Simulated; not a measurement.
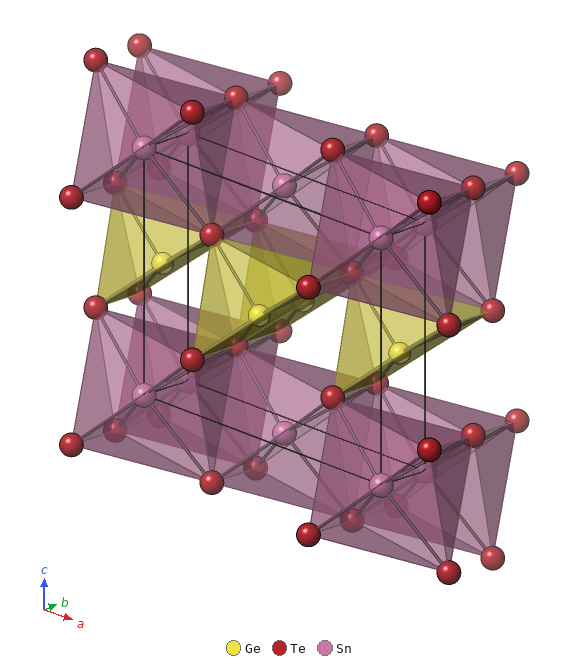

An orthographic polyhedral view of the structure, slightly off an axis. The conventional unit cell is drawn as a box. A few atoms beyond the faces are included.

SnGeTe2, space group Cm (No. 8), a = 7.927 Å, b = 4.327 Å, c = 7.524 Å, α = 90.00°, β = 108.30°, γ = 90.00°. Starting structure: a structure type filled with these elements by a generator (whether the compound takes this form wasn't checked). Earlier steps of the study may have refined or changed the cell and positions. A calculation with the program used it as input.

This one geometry was computed with an electronic-structure code (DFT, plane waves, PAW) at five levels of theory: r2SCAN, HSE06, PBE with spin-orbit coupling, PBE and PBE0. It was relaxed beforehand with r2SCAN.

Question: How does the band gap change with the level of theory?

Answer: PBE with spin-orbit coupling: a gap of 0.32 eV, indirect; PBE: a gap of 0.46 eV, indirect; r2SCAN: a gap of 0.56 eV, indirect; HSE06: a gap of 0.71 eV, indirect; PBE0: a gap of 1.20 eV, indirect.

Question: Collect the results in a table.

Answer:
| level | cutoff (eV) | k-mesh of the run's cell | gap (eV) | pressure (GPa) |
| --- | --- | --- | --- | --- |
| r2SCAN | 500 | 8×8×4 | 0.56 | 0.0 |
| HSE06 | 420 | 6×6×4 | 0.71 | -0.4 |
| PBE with spin-orbit coupling | 420 | 8×8×4 | 0.32 | 0.9 |
| PBE | 420 | 8×8×4 | 0.46 | 0.8 |
| PBE0 | 420 | 6×6×4 | 1.20 | -0.3 |

Gaps are taken on the k-mesh, the band path or extra points of each run.

Time and hardware: 5 timed runs behind this (inputs of 4 atoms) took 21 s to 2.2 min of wall time each (median 30 s), on 2 threads of AMD EPYC 7R13 (Zen 3), plus one NVIDIA H100 GPU for 3 of the runs. Among them: PBE band structure, 21 s on 2 threads; HSE06 single point, 2.2 min on one NVIDIA H100 GPU, with 2 threads. This isn't a like-for-like benchmark. The hosts were shared, so the times are rough. The program was a development build.
